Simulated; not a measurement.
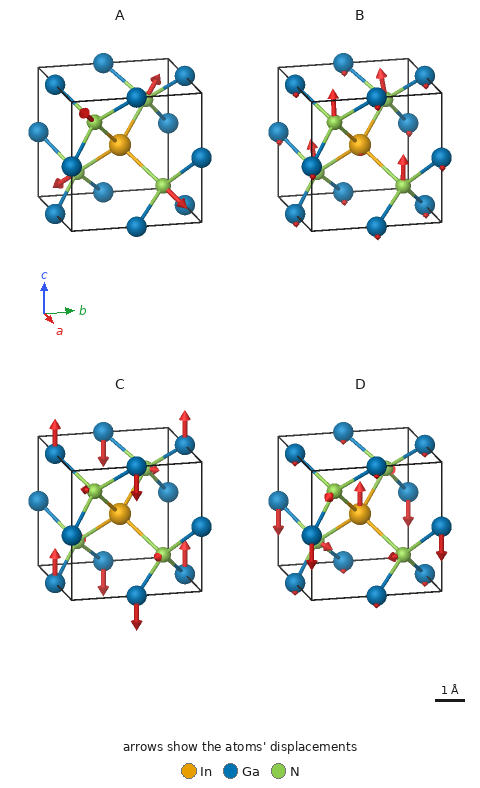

Four optical modes of a crystal of InGa$_{3}$N$_{4}$ (a generated structure) at the zone centre, in no order (one member of each degenerate set). Displacements are drawn as red arrows; their common scale and sign are arbitrary. A ball-and-stick model of the cell of the calculation, seen slightly off an axis.

Level of theory: DFT PBE, scalar-relativistic, plane waves, PAW. Set-up: plane-wave cutoff 420 eV; k-point mesh 6 × 6 × 6; occupations fixed; no spin polarisation.

Frequencies are those without the non-analytic (LO–TO) term.

Question: Rank the modes by frequency, softest first.

Answer: D (146 cm⁻¹), C (181 cm⁻¹), B (488 cm⁻¹), A (631 cm⁻¹). D, T₂: It mainly bends the In–N, Ga–N bonds; the kinetic energy is shared as In 52 %, Ga 41 %, N 7 %. C, T₁: The In atoms stay at rest; atoms of one kind move against one another, with no net shift of any sublattice; it mainly bends the In–N, Ga–N bonds; the kinetic energy is shared as Ga 95 %, N 5 %. B, T₂: It stretches the shortest Ga–N bonds (1.99 Å); the kinetic energy is shared as N 84 %, Ga 15 %, In 1 %. A, A₁: The In and Ga atoms stay at rest; atoms of one kind move against one another, with no net shift of their sublattice; it stretches the In–N bonds (2.14 Å).

The PBE phonon run behind this took 6 min of wall time on 4 threads of Arm Neoverse V1, with a peak memory of 2.4 GiB. Launch command: `dft run input.yaml --threads 4 --pin off --max-ram 8192MiB --backend cpu --events-out ev --progress --plain --runs-dir out`. The host was shared with other jobs. The program was a development build.
